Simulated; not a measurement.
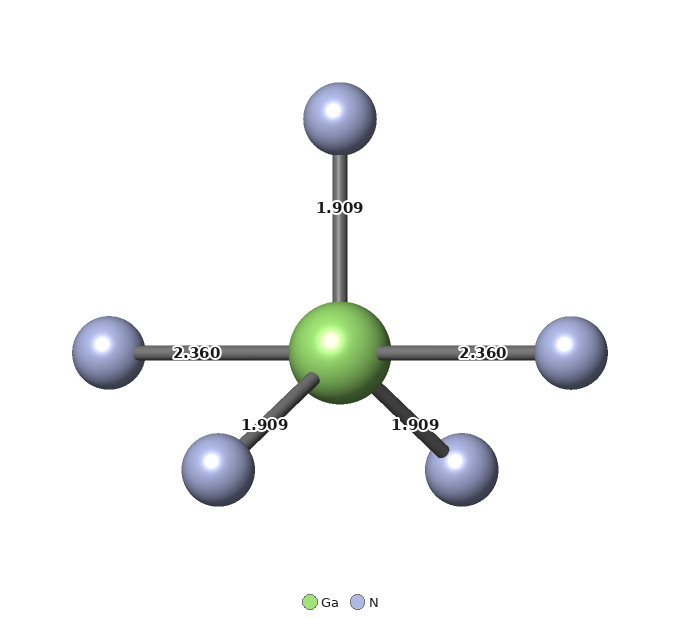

The surroundings of site Ga1 (at 0.333, 0.667, 0.250) in GaN in space group P6_3/mmc, with bond lengths in Å.

The cell is taken from coordinates from a relaxation with DFT, PBEsol, plane waves, PAW; the starting structure was generated, so it need not be a known form of this composition.

```xyz
4
Lattice="3.3073 0.0000 0.0000 -1.6536 2.8642 0.0000 0.0000 0.0000 4.7205" Properties=species:S:1:pos:R:3 pbc="T T T"
Ga    0.0000    1.9095    1.1801
Ga    1.6536    0.9547    3.5404
N     1.6536    0.9547    1.1801
N     0.0000    1.9095    3.5404
```

Bond valence s = exp((R0 − d)/b), R0 fitted to published crystal structures with b = 0.37 Å; R0 in Å: Ga3+–N 1.897.

Calculate the bond-valence sum of Ga1 from the bonds drawn.

3 × 0.968 + 2 × 0.286 = 3.48 v.u., against a formal valence of 3: overbonded (bonds short for this ion) by 0.48.

And over the whole structure?

```tsv
site	x, y, z	formal valence	bond-valence sum	difference
Ga1	0.333, 0.667, 0.250	+3	3.52	0.52
N1	0.667, 0.333, 0.250	−3	3.52	0.52
```

These sums include all anions within 5 Å. The global instability index (root mean square of the differences over all atoms) is 0.52 v.u.: above 0.2, which by the usual rule of thumb marks a strained structure, or a parameter that doesn't suit the bond.

Time and hardware: a run of the PBEsol relaxation behind this (4 atoms in its input) needed 31 s on 2 threads of Arm Neoverse N1, with a peak memory of 0.36 GiB. Launch command: `dft run input.yaml --threads 2 --pin off --max-ram 2211MiB --backend cpu --events-out ev --progress --plain --runs-dir out`. The host was shared with other jobs. The program was a development build.
